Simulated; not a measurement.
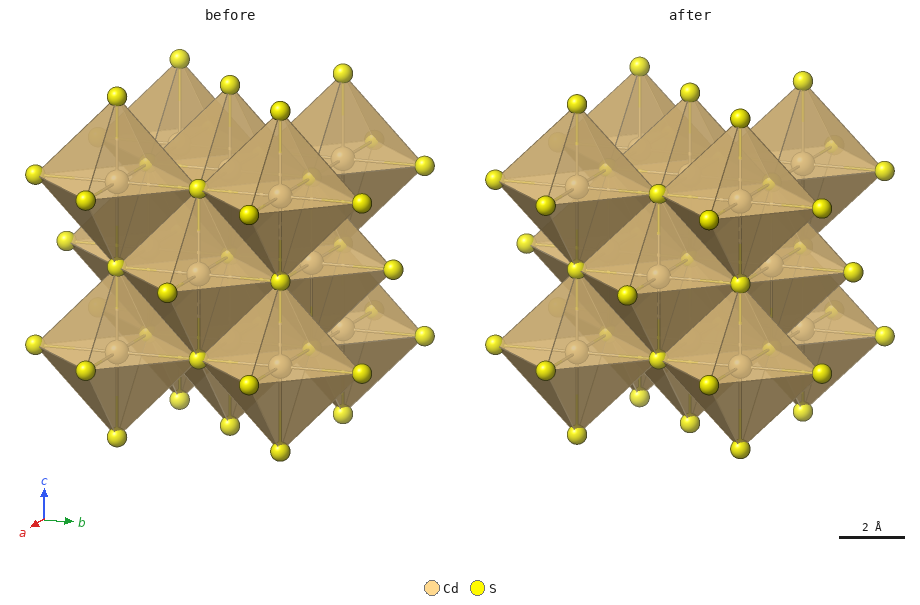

Left: solid CdS (built on the rocksalt type) at its r2SCAN-relaxed geometry. Right: the same structure after one change, at the same scale. A polyhedral model of the conventional cell (4 times the calculation's cell), seen slightly off an axis. Lengths and directions refer to the drawn axes.

Level of theory: DFT, PBE, plane waves, PAW. (plane-wave cutoff 420 eV; k-point mesh 8 × 8 × 8; occupations fermi dirac; smearing width 0.02 eV; no spin polarisation)

Which change leads from the left to the right?

Answer. The cell is strained by −3.0 % along c and none across it (volume −3.0 %). The atoms were relaxed with r2SCAN under that strain, and this is a single point on that geometry.

What does the change do?

Answer. Among the bonded contacts that change: Cd–S 2.727 → 2.645 to 2.727 Å. The space group (tolerance 0.01 Å) goes from Fm-3m (No. 225) to I4/mmm (No. 139). The energy rises by 15.2 meV per atom. Pressure: 1.7 GPa before, 4.5 GPa after. The principal stresses (compression positive) are 6.6 GPa along c and 3.5 GPa across it. All forces vanish by symmetry.

Of two timed runs behind this (PBE single point; inputs of 2 atoms), the shorter took 1.8 s of wall time and the longer 2.5 s, on 2 threads (processor not recorded). The program was a development build.
